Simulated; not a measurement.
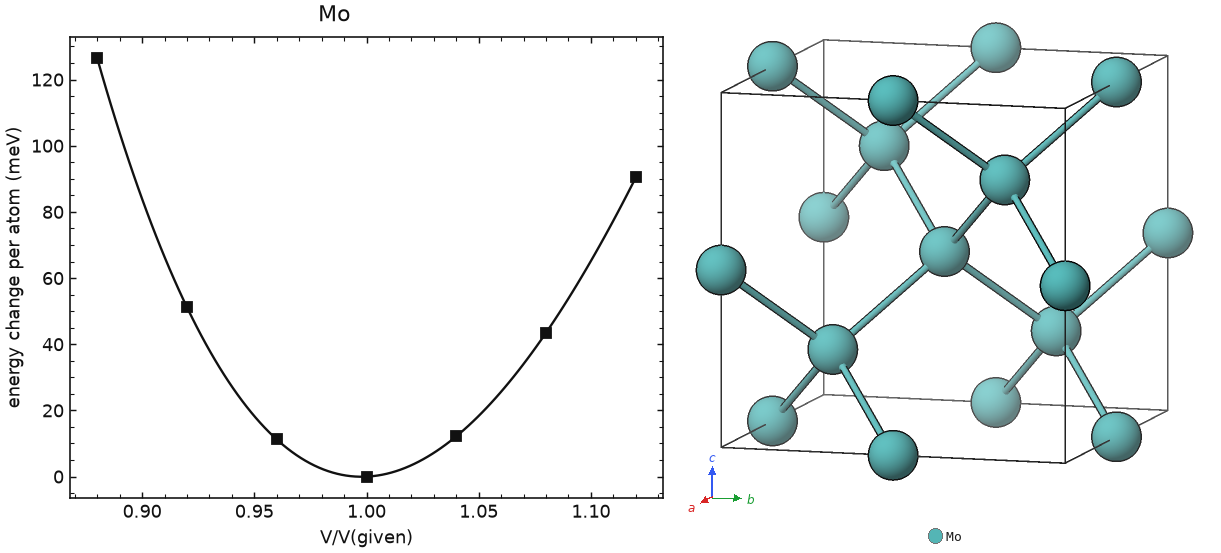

Plotted: energy change per atom against V/V(given) for Mo, space group Fd-3m (No. 227). The conventional cell is drawn beside the plot.

Starting cell:
```cif
data_structure
_symmetry_space_group_name_H-M 'P 1'
_symmetry_Int_Tables_number 1
_cell_length_a 4.0510
_cell_length_b 4.0510
_cell_length_c 4.0510
_cell_angle_alpha 60.000
_cell_angle_beta 60.000
_cell_angle_gamma 60.000
_cell_volume 47.01
loop_
_atom_site_label
_atom_site_type_symbol
_atom_site_fract_x
_atom_site_fract_y
_atom_site_fract_z
_atom_site_occupancy
Mo1 Mo 0.12500 0.12500 0.12500 1
Mo2 Mo 0.87500 0.87500 0.87500 1
```

How it was computed, with an electronic-structure code: plane-wave DFT, scalar-relativistic PAW made under PBE with cores redone for the functional, no dispersion; the given relaxed cell is scaled uniformly, energy at zero smearing counts from the unscaled cell, pressure at the given Fermi-Dirac smearing is positive in compression. Level: RPBE, no spin polarisation.

- wave cutoff: 420 eV
- smearing width: 0.1 eV
- k mesh: 11×11×11

V(given) is 23.50 Å³/atom.

From this curve and the settings, what does the calculation give for the pressure at the same points?

The pressure falls from 16.51 GPa at V/V(given) 0.88 to −8.98 GPa at 1.12, and changes sign near 1.00.

```json
{"V/V(given)": "0.88", "pressure (GPa)": "16.51"}
{"V/V(given)": "0.92", "pressure (GPa)": "9.83"}
{"V/V(given)": "0.96", "pressure (GPa)": "4.42"}
{"V/V(given)": "1.00", "pressure (GPa)": "0.01"}
{"V/V(given)": "1.04", "pressure (GPa)": "-3.60"}
{"V/V(given)": "1.08", "pressure (GPa)": "-6.56"}
{"V/V(given)": "1.12", "pressure (GPa)": "-8.98"}
```

Run times: 7 timed runs behind this (RPBE equation of state; inputs of 2 atoms) took 0.58 to 0.89 s of wall time each (median 0.61 s), on 2 threads (processor not recorded). The program was a development build.
